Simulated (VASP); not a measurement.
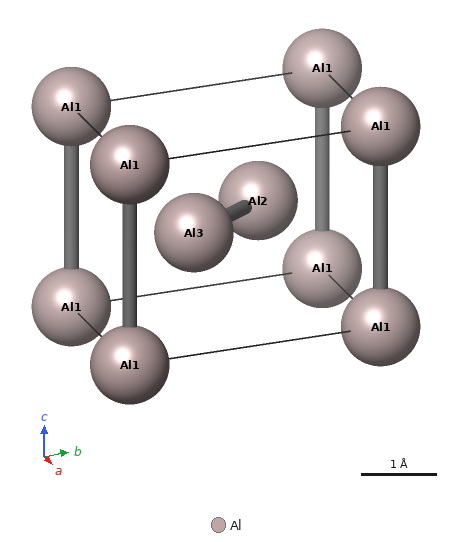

Fig. 1: The structure (ball-and-stick view of the cell of the calculation, seen slightly off an axis; atoms are numbered from 1 in the order of the input).

## What a change does: single-point calculation on Al

System: Al (3 atoms in the cell).
Method of run A: Kohn-Sham DFT of a periodic cell, RPBE, VASP PAW PBE potentials, recommended, no spin polarisation (VASP 6.6.1).

## INCAR, run A
```
SYSTEM = Al
ALGO     = Normal         ! electronic algorithm
EDIFF    = 1E-6           ! SCF threshold, eV
ENCUT    = 520            ! plane-wave cutoff, eV
GGA      = RP             ! functional
ISIF     = 2              ! what is computed and relaxed
ISMEAR   = -1             ! smearing method
LASPH    = .TRUE.         ! aspherical terms in the spheres
LCHARG   = .FALSE.        ! write CHGCAR
LREAL    = .FALSE.        ! projectors in reciprocal space
LWAVE    = .FALSE.        ! write WAVECAR
NBANDS   = 12             ! bands
NELM     = 60             ! most SCF steps
PREC     = Accurate       ! precision mode
SIGMA    = 0.1            ! smearing width, eV
```

## KPOINTS, run A
```
k-points
0
G
  9 9 12
  0 0 0
```

## POSCAR, run A
```
Al
1.0
    4.4192663960      0.0000000000      0.0000000000
   -2.2096331980      3.8271969650      0.0000000000
    0.0000000000      0.0000000000      2.7360267956
Al
3
Direct
    1.0000000000      0.0000000000      0.0000000000
    0.3333333333      0.6666666667      0.5000000000
    0.6666666667      0.3333333333      0.5000000000
```

Launched with:
```bash
cat potpaw_PBE.64/Al/POTCAR > POTCAR
mpirun -np 1 vasp_std > vasp.out
```

Hardware: 1 thread of Intel Xeon (Sapphire Rapids), 64 GiB of memory available, shared host.

## OSZICAR and lines of OUTCAR (run A)
```
N       E                     dE             d eps       ncg     rms          rms(c)
DAV:   1     0.478586026138E+01    0.47859E+01   -0.30884E+03  2024   0.538E+02
DAV:   2    -0.968279309345E+01   -0.14469E+02   -0.13887E+02  2532   0.803E+01
DAV:   3    -0.100813558637E+02   -0.39856E+00   -0.39384E+00  2688   0.103E+01
DAV:   4    -0.100838239306E+02   -0.24681E-02   -0.24668E-02  2344   0.975E-01
DAV:   5    -0.100838493353E+02   -0.25405E-04   -0.25405E-04  2484   0.103E-01    0.349E+00
DAV:   6    -0.100334945851E+02    0.50355E-01   -0.12067E-02  2392   0.526E-01    0.204E+00
DAV:   7    -0.100000725213E+02    0.33422E-01   -0.20621E-02  2304   0.732E-01    0.256E-01
DAV:   8    -0.999971009713E+01    0.36242E-03   -0.98835E-04  2376   0.154E-01    0.135E-01
DAV:   9    -0.999960208112E+01    0.10802E-03   -0.76062E-05  2408   0.468E-02    0.655E-02
DAV:  10    -0.999960219392E+01   -0.11280E-06   -0.86767E-06  2436   0.134E-02
   1 F= -.99996022E+01 E0= -.99748563E+01  d E =-.494917E-01
[... from OUTCAR:]
  free energy    TOTEN  =        -9.99960219 eV
  energy without entropy =       -9.95011047  energy(sigma->0) =       -9.97485633
 E-fermi :   8.7921     XC(G=0): -10.3844     alpha+bet :-15.9129
  free  energy   TOTEN  =        -9.9996021939 eV
  energy  without entropy=       -9.9501104676  energy(sigma->0) =       -9.97485633
```

The input of run B differs as follows (lines with − go, lines with + come):
```diff
-EDIFF    = 1E-6           ! SCF threshold, eV
+EDIFF    = 1E-7           ! SCF threshold, eV
-LCHARG   = .FALSE.        ! write CHGCAR
+LCHARG   = .TRUE.         ! write CHGCAR
+LELF     = .TRUE.         ! ELF
+LVHAR    = .TRUE.       
-    4.4192663960      0.0000000000      0.0000000000
-   -2.2096331980      3.8271969650      0.0000000000
-    0.0000000000      0.0000000000      2.7360267956
+    4.4852353217      0.0000000000      0.0000000000
+   -2.2426176608      3.8843277305      0.0000000000
+    0.0000000000      0.0000000000      2.7768690378
```

How does run B compare with run A?

With the same functional and potentials, run B lies 38.0 meV per atom lower. The pressure goes from 10.98 to 6.51 GPa. The volume per atom goes from 15.43 to 16.13 Å³. The cell is scaled evenly with the atoms at fixed fractional positions, so −ΔP/Δ ln V estimates the bulk modulus midway between the two volumes: about 100 GPa. The SCF takes 12 iterations against 10. The plane waves at Γ go from 1266.0 to 1325.0. On the same kind of shared host run B took about 1.4 times as long.

## OSZICAR and lines of OUTCAR (run B)
```
N       E                     dE             d eps       ncg     rms          rms(c)
DAV:   1     0.385280231711E+01    0.38528E+01   -0.29585E+03  2016   0.528E+02
DAV:   2    -0.981178029908E+01   -0.13665E+02   -0.13011E+02  2528   0.765E+01
DAV:   3    -0.101907033580E+02   -0.37892E+00   -0.37520E+00  2700   0.101E+01
DAV:   4    -0.101929578909E+02   -0.22545E-02   -0.22538E-02  2276   0.966E-01
DAV:   5    -0.101929826134E+02   -0.24722E-04   -0.24721E-04  2564   0.103E-01    0.330E+00
DAV:   6    -0.101454792524E+02    0.47503E-01   -0.12829E-02  2348   0.539E-01    0.193E+00
DAV:   7    -0.101140125810E+02    0.31467E-01   -0.21265E-02  2364   0.744E-01    0.244E-01
DAV:   8    -0.101136233056E+02    0.38928E-03   -0.10511E-03  2380   0.156E-01    0.132E-01
DAV:   9    -0.101135268333E+02    0.96472E-04   -0.76049E-05  2436   0.470E-02    0.613E-02
DAV:  10    -0.101135272726E+02   -0.43938E-06   -0.85004E-06  2448   0.132E-02    0.670E-03
DAV:  11    -0.101135269664E+02    0.30623E-06   -0.60444E-07  2420   0.415E-03    0.355E-03
DAV:  12    -0.101135269476E+02    0.18850E-07   -0.18410E-08  1380   0.853E-04
   1 F= -.10113527E+02 E0= -.10088954E+02  d E =-.491459E-01
[... from OUTCAR:]
  free energy    TOTEN  =       -10.11352695 eV
  energy without entropy =      -10.06438100  energy(sigma->0) =      -10.08895397
 E-fermi :   8.2989     XC(G=0): -10.2216     alpha+bet :-15.2211
  free  energy   TOTEN  =       -10.1135269476 eV
  energy  without entropy=      -10.0643810008  energy(sigma->0) =      -10.08895397
```

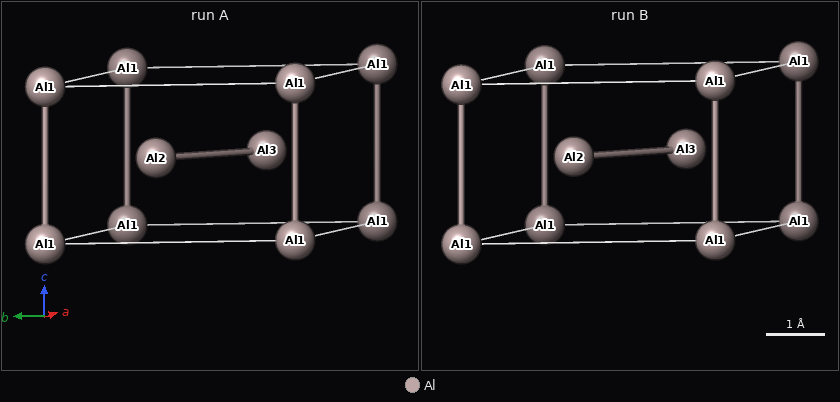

Fig. 2: The two input geometries at one scale (ball-and-stick view of the cell of the calculation, seen at an oblique angle). No atom moves by more than 0.005 Å relative to the cell. The volume changes by +4.5 %, with a = b 4.419 → 4.485 Å (+1.5 %), c 2.736 → 2.777 Å (+1.5 %). Among the contacts that change: Al1–Al1 2.736 → 2.777 Å, Al2–Al3 2.551 → 2.590 Å.

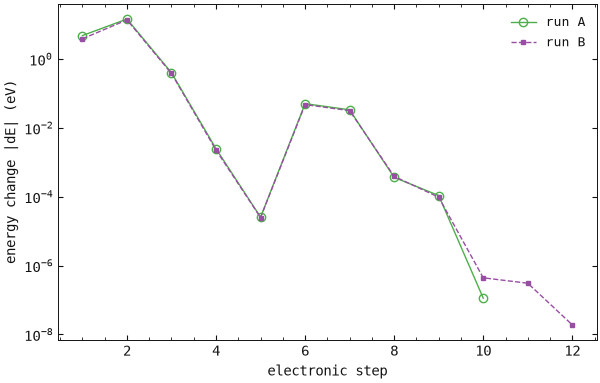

Fig. 3: Convergence of the two runs: energy change |dE| against the electronic step. Run A takes 10 steps in all, and run B takes 12.

## The two runs side by side

```csv
quantity,run A,run B
outcome,converged,converged
free energy per atom (eV),−3.3332,−3.3712
"energy per atom, smearing taken to zero (eV)",−3.3250,−3.3630
gap on the mesh (eV),0.00,0.00
pressure (GPa),10.98,6.51
volume per atom (Å³),15.43,16.13
largest force (eV/Å),0.000,0.000
SCF iterations,10,12
irreducible k-points,84,84
plane waves at Γ,1266,1325
```

For run A: The cell is under a pressure of 11.0 GPa at this level, so it is not at its equilibrium volume. For run B: The cell is under a pressure of 6.5 GPa at this level, so it is not at its equilibrium volume.

Timing: of two timed runs behind this (RPBE single point; inputs of 3 atoms), the shorter took 15 s of wall time and the longer 21 s, on one MPI rank of Intel Xeon Platinum 8488C (Sapphire Rapids). The machines were shared with other jobs, which can slow a run.
